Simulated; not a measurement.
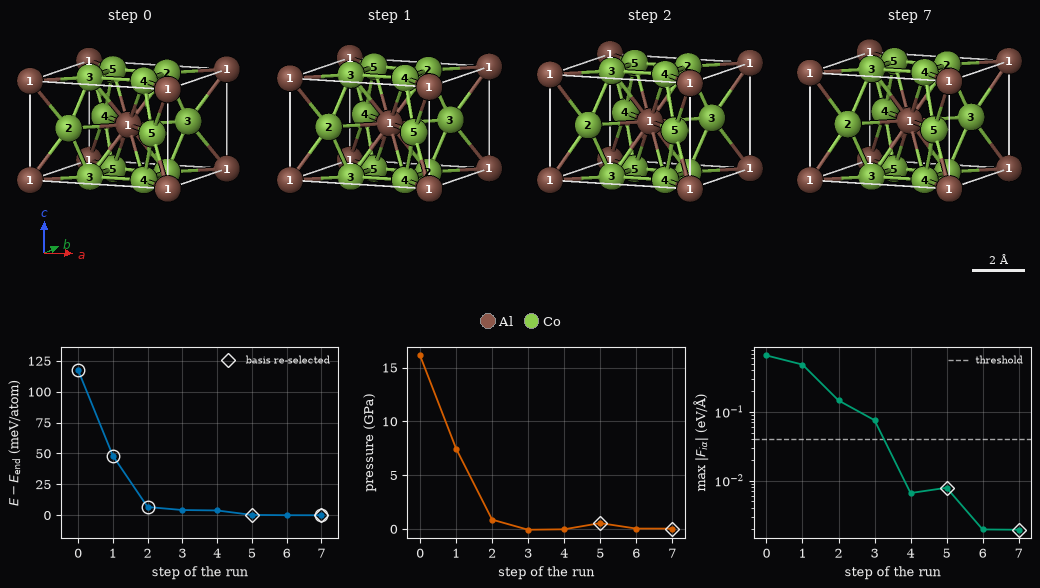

Frames of a relaxation of a crystal of AlCo4 (a generated structure, set up in I4/mmm) (coarse preliminary run), marked on the history of the run. The picture is a ball-and-stick view of the conventional cell (2 times the calculation's cell), seen slightly off an axis. Lengths and directions refer to the drawn axes.

Level of theory: DFT PBE, scalar-relativistic, plane waves, PAW.

The input:
```yaml
crystal:
  lattice:
    - [-2.89500164, 2.89500164, 1.9387769]
    - [2.89500164, -2.89500164, 1.9387769]
    - [2.89500164, 2.89500164, -1.9387769]
  atoms:
    - { symbol: Al, position: [0.0, 0.0, 0.0] }
    - { symbol: Co, position: [0.69617671, 0.69617671, 0.39235342], spin: 3.0 }
    - { symbol: Co, position: [0.30382329, 0.30382329, 0.60764658], spin: -3.0 }
    - { symbol: Co, position: [0.30382329, 0.69617671, 0.0], spin: -3.0 }
    - { symbol: Co, position: [0.69617671, 0.30382329, 0.0], spin: -3.0 }
basis:
  ecutwfc: 420
kpoints:
  mp_grid: { grid: [6, 6, 6] }
hamiltonian:
  xc: pbe
scf:
  occupations: { method: gaussian, width: 0.1 }
  lower_state_search: "off"
output:
  forces: true
  stress: true
  eigenvalues: true
  populations: true
magnetization:
  spin_polarized: true
relax:
  adjacent_minimum: "off"
  f_tol: 0.04
  max_steps: 70
  cell: { stress_tol: 0.4 }
```

Run as
```bash
dft run input.yaml --threads 4 --pin off --max-ram 8192MiB --backend cpu --events-out ev --progress --plain --runs-dir out
```

Describe the path.

Over 5 accepted moves (7 points after the start) the energy falls by 118 meV per atom. The largest force component goes from 0.66 to 0.0019 eV/Å. Pressure: 16.13 GPa at the start and 0.04 GPa at the end. At 2 points the geometry stayed and the basis and grid were re-selected for the new cell (energy shift of 3.6 meV per atom at most each time). The largest moves relative to the cell, 0.050 Å, are those of Co2, Co3, Co4 and Co5. Co2 goes along [−1 −1 0]. Al stays in place. The volume changes by +10.7 %, with a = b 5.790 → 5.855 Å (+1.1 %), c 3.878 → 4.200 Å (+8.3 %). Some distances before and after: Co2–Co3 2.130 → 2.323 Å, Al1–Co2 2.518 → 2.624 Å, Al1–Co2 (another image) 2.488 → 2.566 Å, Co2–Co4 2.272 → 2.226 Å. The space group stays I4/mmm (No. 139). The program noted that the starting moments weren't kept. Energy changes below include the shifts from bases selected anew. From step 0 to 1: volume +5.1 %, energy −69.4 meV per atom. From step 1 to 2: Co atoms move most (0.03 Å), volume +4.5 %, energy −41.6 meV per atom. From step 2 to 7: volume +0.8 %, energy −6.7 meV per atom.

Run time: the PBE cell relaxation behind this (5 atoms in its input) took 4.8 min on 4 threads of AMD EPYC (Zen 3), with a peak memory of 0.59 GiB. The host was shared with other jobs. The program was a development build.
